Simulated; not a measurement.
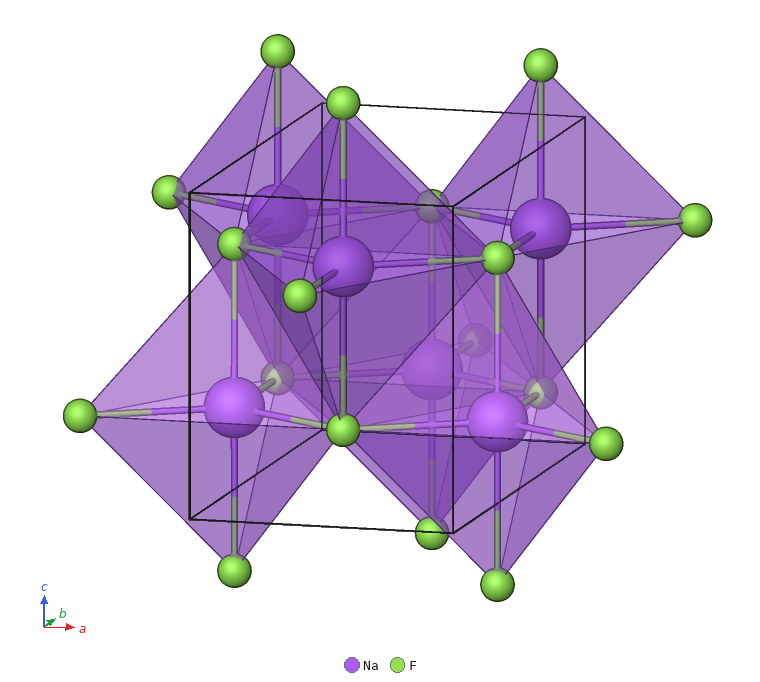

View slightly off an axis, drawn as a polyhedral model. Thin lines show the conventional unit cell, with boundary atoms drawn in all their periodic places. Some neighbours outside the box are added.

NaF, space group Cmcm (No. 63), a = 3.737 Å, b = 6.700 Å, c = 4.551 Å, α = 90.00°, β = 90.00°, γ = 90.00°. Provenance: a structure type filled with these elements by a generator (whether the compound takes this form wasn't checked). The cell was then strained or its atoms displaced on purpose. It went into a calculation with the program.

This one geometry was computed with an electronic-structure code (DFT, plane waves, PAW) at three levels of theory: HSE06, r2SCAN and PBE. It was relaxed with r2SCAN and then strained.

Q: Which level gives the highest pressure at this volume, and what does that say about its equilibrium volume?

A: Highest: PBE (4.2 GPa), which points to the largest equilibrium volume. Lowest, with the smallest volume: r2SCAN (1.5 GPa). Levels within 0.5 GPa of each other can't be told apart.

Q: How does the band gap change with the level of theory?

A: PBE: a gap of 5.80 eV, direct; r2SCAN: a gap of 6.45 eV, direct; HSE06: a gap of 7.87 eV, direct.

Q: Collect the results in a table.

A:
| level | cutoff (eV) | k-mesh of the run's cell | gap (eV) | pressure (GPa) |
| --- | --- | --- | --- | --- |
| HSE06 | 420 | 6×6×4 | 7.87 | 2.5 |
| r2SCAN | 500 | 12×12×6 | 6.45 | 1.5 |
| PBE | 420 | 12×12×6 | 5.80 | 4.2 |

Gaps are taken on the k-mesh, the band path or extra points of each run.

Wall-clock times with 4 atoms in the input: PBE single point, 6.4 s; r2SCAN single point, 14 s; HSE06 single point, 1.9 min. They ran on 4 threads (processor not recorded). Launch command: `dft run input.yaml --threads 4 --pin off --max-ram 3686MiB --backend cpu --events-out ev --progress --plain --runs-dir out`. Each time covers all that its run computed. The program was a development build.
